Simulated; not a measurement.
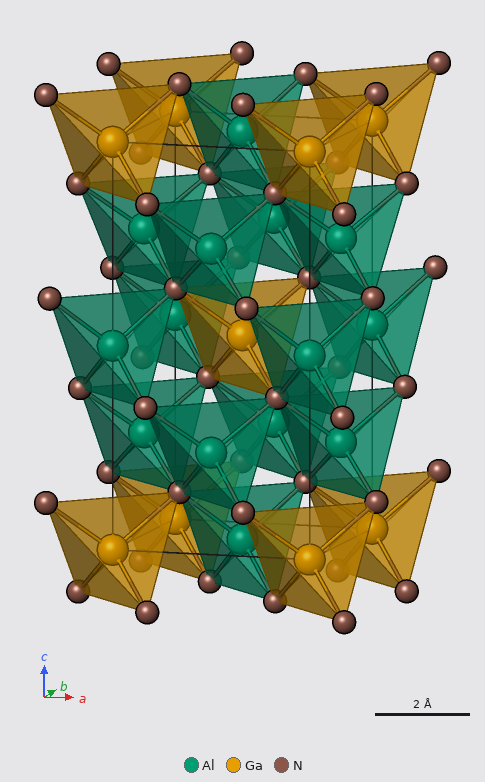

**Figure 1.** The starting structure (polyhedral view of the cell 2 times as large as that of the calculation, set on its symmetry axes, seen slightly off an axis; polyhedra are completed across the faces of the cell). An atom can appear more than once, as a periodic image.

Geometry relaxation, with input and output: Al₃GaN₄

Al₃GaN₄ (I-42m, 8 atoms in the cell), computed with DFT PBE, scalar-relativistic, plane waves, PAW, no spin polarisation.

The structure was made by a generator, so it may or may not be a known phase.

### Input file
```yaml
crystal:
  lattice:
    - [-2.2196201, 2.2196201, 4.4373781]
    - [2.2196201, -2.2196201, 4.4373781]
    - [2.2196201, 2.2196201, -4.4373781]
  atoms:
    - { symbol: Al, position: [0.75, 0.25, 0.5] }
    - { symbol: Al, position: [0.25, 0.75, 0.5] }
    - { symbol: Al, position: [0.5, 0.5, 0.0] }
    - { symbol: Ga, position: [0.0, 0.0, 0.0] }
    - { symbol: "N", position: [0.61508, 0.128935, 0.0] }
    - { symbol: "N", position: [0.128935, 0.61508, 0.0] }
    - { symbol: "N", position: [0.871065, 0.871065, 0.486145] }
    - { symbol: "N", position: [0.38492, 0.38492, 0.513855] }
basis:
  ecutwfc: 420
kpoints:
  mp_grid: { grid: [8, 8, 8] }
hamiltonian:
  xc: pbe
scf:
  occupations: { method: fixed }
output:
  forces: true
  stress: true
  eigenvalues: true
relax:
  adjacent_minimum: "off"
  f_tol: 0.001
  max_steps: 60
  cell: { stress_tol: 0.01 }
```

Command:
```bash
dft run input.yaml --threads 4 --pin off --max-ram 8192MiB --backend cpu --events-out ev --progress --plain --runs-dir out
```

### Log
```
Engine: dft, x86_64-unknown-linux-gnu
Pseudopotentials: kind: paw
Pseudopotential: Al, paw, valence charge 3, recommended cutoff 420 eV (normal), Al.paw
Pseudopotential: Ga, paw, valence charge 13, recommended cutoff 420 eV (normal), Ga.paw
Pseudopotential: N, paw, valence charge 5, recommended cutoff 420 eV (normal), N.paw
Functional definition: PBE
  parameter kappa = 0.804
  parameter beta = 0.06672455060314922
  exchange = pbe_x(kappa = kappa, mu = beta*pi^2/3)
  correlation = pbe_c(beta = beta)
Crystal: 8 atoms, lattice volume = 87.447 Å³
Basis set: ecut = 420 eV, 1679 PW (Γ), exchange–correlation on 80×80×80 points (8 copies of the dense FFT grid, shifted against one another)
Bands: 29, of which v1, the nominal top of the filled ones, is band 21 counted from 1 (20 counted from 0)
Symmetry: 8 space group operations
Space group: I-42m (ITA 121), of the structure as read, at distance tolerance 4.4e-5 Å
k-points: 59 of 512 (time reversal used)
Non-local potential: Al, projectors of the file, l = 0: 2, l = 1: 2, l = 2: 1
Non-local potential: Ga, projectors of the file, l = 0: 2, l = 1: 2, l = 2: 3, l = 3: 1
Non-local potential: N, projectors of the file, l = 0: 2, l = 1: 2, l = 2: 1
PAW form: soft (Blöchl's): semilocal exchange-correlation on the pseudo side does not see the compensation charge
PAW one-centre angular grid: Al, 110 points (default); XC on 64 Gauss nodes
PAW one-centre angular grid: Ga, 590 points (default); XC on 64 Gauss nodes
PAW one-centre angular grid: N, 110 points (default); XC on 64 Gauss nodes
Initial density: superposition of atomic densities (neutral atoms: chi_scale 0, normalization atom), corrected by the library's trained network
Initial wavefunctions: pseudopotential atomic-orbital guess
Functional: x = pbe(κ = 0.804, μ = 0.2195149727645171), c = pbe(β = 0.06672455060314922)
SCF iter   1: F=—  HF=-6940.539758 eV  |F-HF|=—  |Δ(HF+E_count)|=         —  Δρ=1.08e-3  dr2=7.28e-4  ethr=1.77e-3  ⟨swp⟩=4.7  Hψ=6715  notcnv=0  defer=313
preconditioner: auto → none  [insulator: Δε(μ)=3.299 eV  Ē_g=14.612 eV  n_scr=14 (ndim 8)  ℏωp=25.7 eV  f_vac=0.000  ε∞_Penn≈4.1]
SCF iter   2: F=—  HF=-6940.540157 eV  |F-HF|=—  |Δ(HF+E_count)|=   4.00e-4  Δρ=5.16e-4  dr2=1.01e-4  ethr=1.73e-6  ⟨swp⟩=2.1  Hψ=3514  notcnv=0  defer=353
SCF iter   3: F=—  HF=-6940.540260 eV  |F-HF|=—  |Δ(HF+E_count)|=   1.03e-4  Δρ=1.70e-4  dr2=1.10e-5  ethr=2.41e-7  ⟨swp⟩=2.0  Hψ=2665  notcnv=0  defer=345
SCF iter   4: F=—  HF=-6940.540288 eV  |F-HF|=—  |Δ(HF+E_count)|=   2.79e-5  Δρ=5.49e-5  dr2=9.04e-7  ethr=2.62e-8  ⟨swp⟩=2.0  Hψ=2743  notcnv=0  defer=246
SCF iter   5: F=—  HF=-6940.540290 eV  |F-HF|=—  |Δ(HF+E_count)|=   1.55e-6  Δρ=2.00e-5  dr2=1.21e-7  ethr=2.15e-9  ⟨swp⟩=2.0  Hψ=2724  notcnv=0  defer=248
SCF iter   6: F=-6940.540290 eV  HF=-6940.540290 eV  |F-HF|=8.04e-9  |Δ(HF+E_count)|=   2.88e-7  Δρ=7.84e-6  dr2=3.89e-8  ethr=2.38e-10  ⟨swp⟩=11.8  Hψ=8708  notcnv=0
SCF 1 converged in 6 iterations: F = -6940.540290 eV  dr2 = 3.89e-8
  greatest PAW one-centre occupation: 0.995 electrons in one spin orbital (limit 2), on the Ga atom at site 3 (counted from 0), in its partial waves of l = 2
relax step   1: F+E_penalty+E_count = -6940.54029009 eV  Δ(F+E_penalty+E_count) = +0.000e0 eV  max|allowed force component| = 3.106e-4 eV/Å  Δτ_max = 0.0000 Å  P = -0.012 GPa  Ω = 87.447 Å³  (6 SCF iters, dr2 threshold 1.00e-7 eV, accepted)
Crystal: 8 atoms, lattice volume = 87.444 Å³
Initial density: handed on by an earlier stage of this run
Initial wavefunctions: those handed on with the density
iter 1 solved again at ethr=4.00e-10 eV; its pass at ethr=3.10e-3 eV (dr2=1.68e-7 eV) is discarded
SCF iter   1: F=—  HF=-6940.540298 eV  |F-HF|=—  |Δ(HF+E_count)|=         —  Δρ=1.40e-5  dr2=1.72e-7  ethr=4.00e-10  ⟨swp⟩=1.0  Hψ=5782  notcnv=0
preconditioner: auto → none  [insulator: Δε(μ)=3.301 eV  Ē_g=14.599 eV  n_scr=14 (ndim 8)  ℏωp=25.7 eV  f_vac=0.000  ε∞_Penn≈4.1]
SCF iter   2: F=—  HF=-6940.540299 eV  |F-HF|=—  |Δ(HF+E_count)|=   9.22e-7  Δρ=6.53e-6  dr2=2.93e-8  ethr=4.00e-10  ⟨swp⟩=2.0  Hψ=2598  notcnv=0
SCF iter   3: F=—  HF=-6940.540299 eV  |F-HF|=—  |Δ(HF+E_count)|=   5.53e-9  Δρ=1.87e-6  dr2=1.23e-9  ethr=6.98e-11  ⟨swp⟩=2.2  Hψ=2300  notcnv=0
SCF iter   4: F=-6940.540299 eV  HF=-6940.540299 eV  |F-HF|=3.37e-11  |Δ(HF+E_count)|=   3.00e-9  Δρ=5.46e-7  dr2=1.21e-10  ethr=1.00e-12  ⟨swp⟩=5.0  Hψ=6967  notcnv=0
SCF 2 converged in 4 iterations: F = -6940.540299 eV  dr2 = 1.21e-10
relax step   2: F+E_penalty+E_count = -6940.54029894 eV  Δ(F+E_penalty+E_count) = -8.859e-6 eV  max|allowed force component| = 1.567e-4 eV/Å  Δτ_max = 0.0000 Å  P = -0.005 GPa  Ω = 87.444 Å³  energy of the carried Pulay correction = +8.685e-6 eV  (4 SCF iters, dr2 threshold 3.39e-10 eV, accepted)
Initial wavefunctions: pseudopotential atomic-orbital guess (no wavefunctions were taken with the density)
iter 1 solved again at ethr=2.81e-8 eV; its pass at ethr=3.10e-3 eV (dr2=1.18e-5 eV) is discarded
SCF iter   1: F=—  HF=-6940.540294 eV  |F-HF|=—  |Δ(HF+E_count)|=         —  Δρ=5.51e-7  dr2=1.34e-10  ethr=2.81e-8  ⟨swp⟩=3.0  Hψ=11304  notcnv=0  defer=345
eigensolver tolerance schedule: the retry pair's looser diagonalisation over-reported the residual by 88351.21 of it (diagonalisation noise at 4.03 of the residual, at the tolerance the schedule requests for it); recorded, not acted on — ethr = c·dr2/N_el stays at c = 1.0e-1
preconditioner: auto → none  [insulator: Δε(μ)=3.301 eV  Ē_g=14.610 eV  n_scr=14 (ndim 8)  ℏωp=25.7 eV  f_vac=0.000  ε∞_Penn≈4.1]
SCF iter   2: F=—  HF=-6940.540295 eV  |F-HF|=—  |Δ(HF+E_count)|=   1.15e-6  Δρ=2.91e-7  dr2=4.25e-11  ethr=1.00e-12  ⟨swp⟩=3.0  Hψ=3286  notcnv=0  defer=316
SCF iter   3: F=—  HF=-6940.540295 eV  |F-HF|=—  |Δ(HF+E_count)|=  2.36e-11  Δρ=1.59e-7  dr2=6.68e-12  ethr=1.00e-12  ⟨swp⟩=1.0  Hψ=1500  notcnv=0  defer=316
SCF iter   4: F=-6940.540295 eV  HF=-6940.540295 eV  |F-HF|=2.73e-12  |Δ(HF+E_count)|=  2.55e-11  Δρ=3.28e-8  dr2=6.72e-13  ethr=1.00e-12  ⟨swp⟩=12.8  Hψ=9553  notcnv=0
SCF 3 converged in 4 iterations: F = -6940.540295 eV  dr2 = 6.72e-13
relax step   3: F+E_penalty+E_count = -6940.54029541 eV  Δ(F+E_penalty+E_count) = +3.532e-6 eV  max|allowed force component| = 1.561e-4 eV/Å  Δτ_max = 0.0000 Å  P = -0.005 GPa  Ω = 87.444 Å³  stress off target by 4.91e-3 GPa  SCF on the basis re-selected at this cell (its energy is not comparable with the rows above)  (4 SCF iters)
```

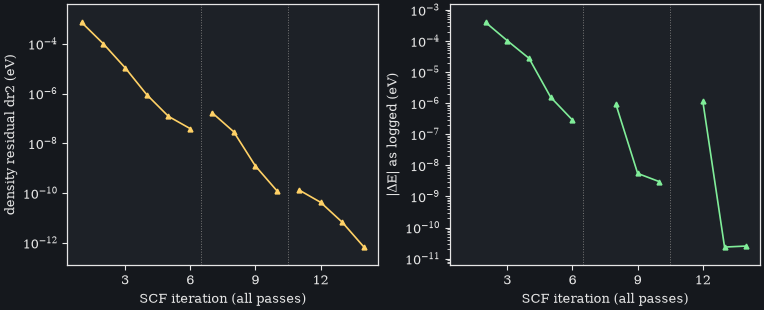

**Figure 2.** Convergence of the self-consistent field: density residual dr2 and size of the energy change against the SCF iteration. The dotted lines part the SCF passes of the relaxation: geometry steps, rejected trials and re-solves on a re-selected basis. The passes take 6, 4 and 4 iterations.

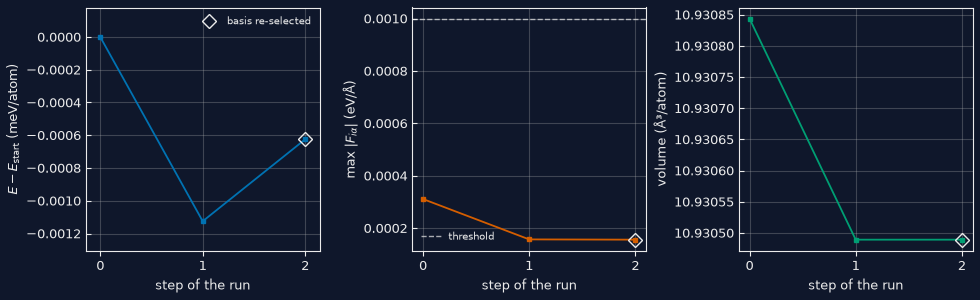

**Figure 3.** Progress of the relaxation, step by step (the first geometry is step 0 here and step 1 in the log). Over 1 geometry step the energy falls by next to nothing (0.0 meV per atom). Largest force component: 0.00031 eV/Å at the start, 0.00016 eV/Å at the end. The pressure goes from −0.01 to 0.00 GPa. No atom moves by more than 0.005 Å. The cell doesn't change. The space group stays I-42m (No. 121). A last SCF at the same geometry on a re-selected plane-wave basis shifts the energy by +0.0 meV per atom.

```
basis re-selected at this cell: Δ(F+E_penalty+E_count) = +3.532e-6 eV, ΔP = -0.000 GPa vs the last step (what re-selecting the basis moved, of the pressure what is left beyond the Pulay correction that the steps carried, after the strain that the cell walked since its last selection, with what the two solves' SCF thresholds leave and, on support functions, any second-order correction that the steps lacked; it is no measure of the basis error at this ecutwfc). This SCF's stress stands 4.91e-3 GPa from its target on what of the cell is left free (relax.cell.stress_tol is 1.00e-2 GPa) and its largest allowed force component is 1.56e-4 eV/Å (relax.f_tol is 1.00e-3 eV/Å): within both
SCF converged after 4 iterations
Free energy (F): -6940.540295 eV
Harris-Foulkes:  -6940.540295 eV  (|F-HF|=2.73e-12)
Internal energy: -6940.540295 eV  (E = F + TS)
E sigma→0 (E₀):  -6940.540295 eV
Fermi energy:    7.388793 eV
--- Per-component energies (eV) ---
  E_band       = 16.743337
  E_kinetic    = 721.377752
  E_local      = -3074.848033  (includes V_loc(G=0)·N_el)
  E_nonlocal   = 640.192903
  E_hartree    = 1346.649046
  E_xc         = -433.027148
  E_vxc        = -456.351318  (∫ρ·V_xc dr)
  E_paw        = -3905.493523  (= ΣΔE_a)
  E_vpaw       = -506.926370  (= ΣTr[D̂ρ^β])
  E_aug_tail   = 0.000320  (compensation charges beyond the density's cutoff)
  E_ewald      = -2235.391613
  E_smearing   = -0.000000  (= −TS)
  E_closure    = 0.000000  (closes the sum)
  Σ components = -6940.540295   (vs F -6940.540295, Δ=0.00e0)
--- Forces (eV/Å), atoms counted from 1 ---
  atom   1  Al    -0.00000000     0.00000000     0.00000000
  atom   2  Al    -0.00000000    -0.00000000     0.00000000
  atom   3  Al    -0.00000000     0.00000000     0.00000000
  atom   4  Ga    -0.00000000     0.00000000     0.00000000
  atom   5  N      0.00015608    -0.00015608    -0.00014383
  atom   6  N     -0.00015608     0.00015608    -0.00014383
  atom   7  N     -0.00015608    -0.00015608     0.00014383
  atom   8  N      0.00015608     0.00015608     0.00014383
  max |Σ_I F_I| component: 7.16e-18 eV/Å
--- Stress (GPa, compression-positive) ---
       -0.004913       0.000000       0.000000
        0.000000      -0.004913      -0.000000
        0.000000      -0.000000      -0.004894
  P = ⅓ Tr σ = -0.0049 GPa (-0.049 kbar)
--- Band table (eV; the first three rows and the last of 59) ---
  k-point 0: bands = ["-7.6514", "-6.0907", "-6.0907", "-6.0679", "-5.3789", "-5.3746", "-4.3866", "-4.2858", "-4.2858", "2.1434", "3.1405", "3.3929", "3.8369", "4.1786", "4.5459", "4.5459", "5.4376", "5.4376", "7.3456", "7.3888", "7.3888", "10.6900", "10.8035", "13.4912", "13.4912", "14.9936", "17.9580", "18.4261", "18.6744"]
  k-point 1: bands = ["-7.5151", "-6.1300", "-6.0923", "-6.0762", "-5.3753", "-5.3720", "-4.4103", "-4.3599", "-4.3518", "2.2200", "2.8296", "2.9768", "3.9597", "4.1961", "4.7634", "5.2849", "5.3047", "5.5665", "6.5711", "7.1825", "7.3763", "11.3230", "11.4743", "13.6789", "13.7249", "15.3524", "17.2430", "17.3324", "18.4672"]
  k-point 2: bands = ["-7.1457", "-6.2288", "-6.1294", "-6.0598", "-5.3663", "-5.3661", "-4.6595", "-4.4890", "-4.3489", "1.8221", "2.2294", "2.8890", "3.6881", "4.8113", "5.0644", "5.2722", "5.8430", "6.1530", "6.1697", "6.6584", "7.3106", "12.3945", "12.7548", "14.3606", "14.4685", "15.1479", "16.0954", "17.0257", "18.1425"]
  k-point 58: bands = ["-6.8207", "-6.5878", "-6.0655", "-6.0655", "-5.3834", "-5.3583", "-5.1846", "-4.3892", "-4.3892", "1.9417", "2.5891", "4.1857", "4.6832", "5.4374", "5.4374", "5.4389", "5.5049", "6.1815", "6.1815", "6.4427", "6.4427", "10.7905", "10.7905", "12.7748", "12.8800", "14.4709", "15.9504", "16.8694", "16.9656"]
--- Relaxed structure (2 steps of the walk, 2 accepted, 1 SCFs on fresh bases) ---
  F+E_penalty+E_count = -6940.54029541 eV   max|allowed force component| = 1.561e-4 eV/Å   (the final SCF, on the basis selected at the relaxed cell)
  cell:  # Å, volume = 87.4439 Å³
    - [-2.219596179708439, 2.219596179708439, 4.43733013415586]
    - [2.219596179708439, -2.219596179708439, 4.43733013415586]
    - [2.219596179708439, 2.219596179708439, -4.43733013415586]
  atoms:
    - { symbol: Al, position: [0.75, 0.24999999999999997, 0.5] }
    - { symbol: Al, position: [0.24999999999999997, 0.75, 0.5] }
    - { symbol: Al, position: [0.49999999999999994, 0.49999999999999994, -5.489631163835856e-35] }
    - { symbol: Ga, position: [-1.1930369242906694e-23, -1.1930369242924319e-23, -1.4913327248728562e-35] }
    - { symbol: N, position: [0.6150779246633904, 0.12893596261777276, 0.0] }
    - { symbol: N, position: [0.12893596261777276, 0.6150779246633904, 0.0] }
    - { symbol: N, position: [0.871064037382227, 0.871064037382227, 0.4861419620456176] }
    - { symbol: N, position: [0.3849220753366095, 0.3849220753366095, 0.5138580379543823] }
```

### Trajectory as extended XYZ (Å, eV, eV/Å), 3 frames, from step=1 to step=3
```
8
Lattice="-2.2196 2.2196 4.4374 2.2196 -2.2196 4.4374 2.2196 2.2196 -4.4374" Properties=species:S:1:pos:R:3:forces:R:3 step=1 energy=-6940.54029 pressure_GPa=-0.01
Al    0.0000    2.2196    2.2187    0.0000   0.0000   0.0000
Al    2.2196    0.0000    2.2187    0.0000   0.0000   0.0000
Al    0.0000    0.0000    4.4374    0.0000   0.0000   0.0000
Ga    0.0000    0.0000    0.0000    0.0000   0.0000   0.0000
N    -1.0791    1.0791    3.3015    0.0003  -0.0003  -0.0002
N     1.0791   -1.0791    3.3015   -0.0003   0.0003  -0.0002
N     1.0791    1.0791    5.5733   -0.0003  -0.0003   0.0002
N     1.1406    1.1406    1.1359    0.0003   0.0003   0.0002
8
Lattice="-2.2196 2.2196 4.4373 2.2196 -2.2196 4.4373 2.2196 2.2196 -4.4373" Properties=species:S:1:pos:R:3:forces:R:3 step=2 energy=-6940.54030 pressure_GPa=-0.00
Al    0.0000    2.2196    2.2187    0.0000   0.0000   0.0000
Al    2.2196    0.0000    2.2187    0.0000   0.0000   0.0000
Al    0.0000    0.0000    4.4373    0.0000   0.0000   0.0000
Ga    0.0000    0.0000    0.0000    0.0000   0.0000   0.0000
N    -1.0790    1.0790    3.3014    0.0002  -0.0002  -0.0001
N     1.0790   -1.0790    3.3014   -0.0002   0.0002  -0.0001
N     1.0790    1.0790    5.5732   -0.0002  -0.0002   0.0001
N     1.1406    1.1406    1.1359    0.0002   0.0002   0.0001
8
Lattice="-2.2196 2.2196 4.4373 2.2196 -2.2196 4.4373 2.2196 2.2196 -4.4373" Properties=species:S:1:pos:R:3:forces:R:3 step=3 energy=-6940.54029 pressure_GPa=-0.00
Al    0.0000    2.2196    2.2187    0.0000   0.0000   0.0000
Al    2.2196    0.0000    2.2187    0.0000   0.0000   0.0000
Al    0.0000    0.0000    4.4373    0.0000   0.0000   0.0000
Ga    0.0000    0.0000    0.0000    0.0000   0.0000   0.0000
N    -1.0790    1.0790    3.3014    0.0002  -0.0002  -0.0001
N     1.0790   -1.0790    3.3014   -0.0002   0.0002  -0.0001
N     1.0790    1.0790    5.5732   -0.0002  -0.0002   0.0001
N     1.1406    1.1406    1.1359    0.0002   0.0002   0.0001
```

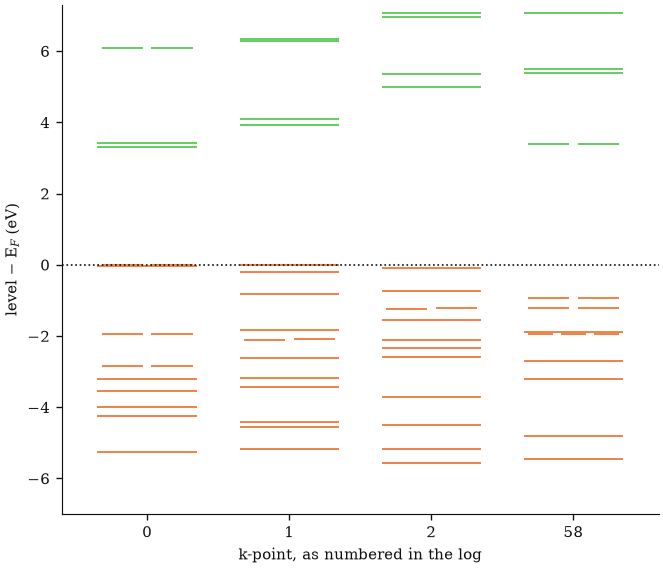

**Figure 4.** Kohn–Sham levels near the Fermi level (dotted) at the few k-points that the log prints; levels within 0.02 eV of each other stand side by side. Among these points the highest filled and lowest empty levels are 3.30 eV apart, which is the gap on the mesh.

### Summary

- outcome: converged
- space group (tolerance 0.01 Å): I-42m (121)
- electrons treated: 42
- free energy: −6940.5403 eV
- Fermi energy: 7.389 eV
- gap on the k-point mesh: 3.30 eV
- pressure: 0.00 GPa
- final volume: 87.44 Å³
- largest force (length of the vector) at the end: under 0.001 eV/Å
- final cell: a = 5.435 Å, b = 5.435 Å, c = 5.435 Å, α = 131.80°, β = 131.80°, γ = 70.55°
- hardware: 4 threads of Intel Xeon (Sapphire Rapids), 16 GiB of memory available, shared host
- wall time: 7.5 s (CPU time 29 s)
- peak memory: 0.55 GiB
